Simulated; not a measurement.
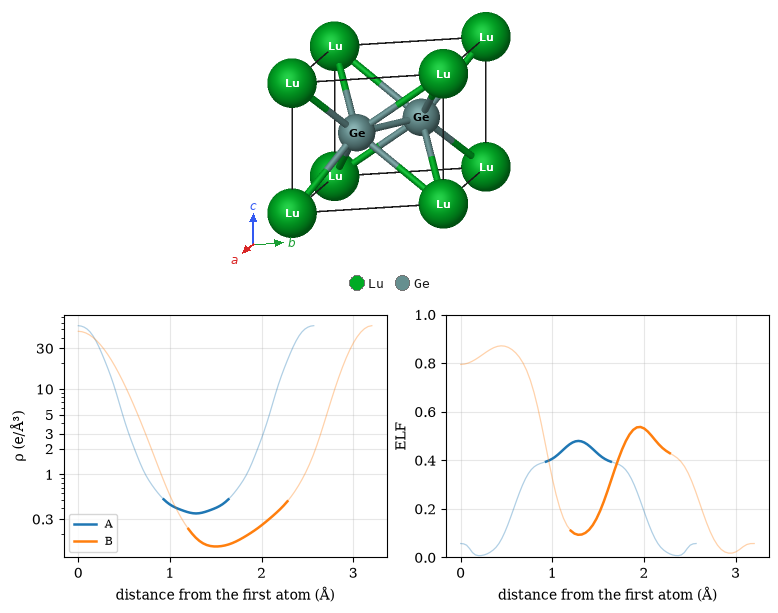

Figure. LuGe₂. Valence electron density and ELF along straight lines between neighbouring atoms. Thin, pale parts lie inside the atomic spheres. The structure is drawn too.

Space group P6/mmm; started from the AlB2 prototype, which need not be the ambient phase; changed on purpose from its base cell (volume × 1.040); computed pressure about −3 GPa in this cell; computed without spin polarisation.

These are results of DFT PBE, scalar-relativistic, plane waves, PAW, not measurements.

In a PAW calculation such maps are meaningful between the atoms, not at the nuclei.

Input

```
crystal:
  lattice:
    - [4.4527096093, 0.0, 0.0]
    - [-2.2263548047, 3.8561596373, 0.0]
    - [0.0, 0.0, 3.8188929737]
  atoms:
    - { symbol: Lu, position: [0.0, 0.0, 0.0] }
    - { symbol: Ge, position: [0.3333333333, 0.6666666667, 0.5] }
    - { symbol: Ge, position: [0.6666666667, 0.3333333333, 0.5] }
basis:
  ecutwfc: 420
  ecutrho_ratio: 4
kpoints:
  mp_grid: { grid: [10, 10, 8] }
hamiltonian:
  xc: pbe
scf:
  occupations: { method: gaussian, width: 0.05 }
output:
  forces: true
  stress: true
  eigenvalues: true
  write_density: true
  write_potential: true
  elf: true
  volumetric_format: npy
relax:
  f_tol: 0.01
  max_steps: 40
  cell: { stress_tol: 0.1, fix: [volume] }
```

Command:

```sh
dft run input.yaml --threads 2 --pin off --max-ram 2662MiB --backend cpu --events-out ev --progress --plain --runs-dir out
```

Below, planes, directions and counts refer to the conventional cell (a = 4.45 Å, b = 4.45 Å, c = 3.82 Å, α = 90.00°, β = 90.00°, γ = 120.00°).

The fields are those of the run's last geometry, not of the input's.

> Which curve belongs to which contact (Ge–Ge and Lu–Ge)? The first atom named is at distance zero.

Curve A: Ge–Ge (2.57 Å): the density is about 0.35 e/Å³ at the midpoint; the ELF is about 0.50 at the midpoint. Curve B: Lu–Ge (3.20 Å): ρ at the midpoint is about 0.15 e/Å³; the ELF peaks at about 0.55 in the valence shell of Ge, 1.2 Å from its nucleus, and drops to about 0.10 between the two atoms: no localised pair shows between them.

The PBE fixed-volume relaxation behind this (3 atoms in its input) took 19 s on 2 threads of Arm Neoverse V2, with a peak memory of 0.44 GiB. The host was shared, so the time is rough. The program was a development build.
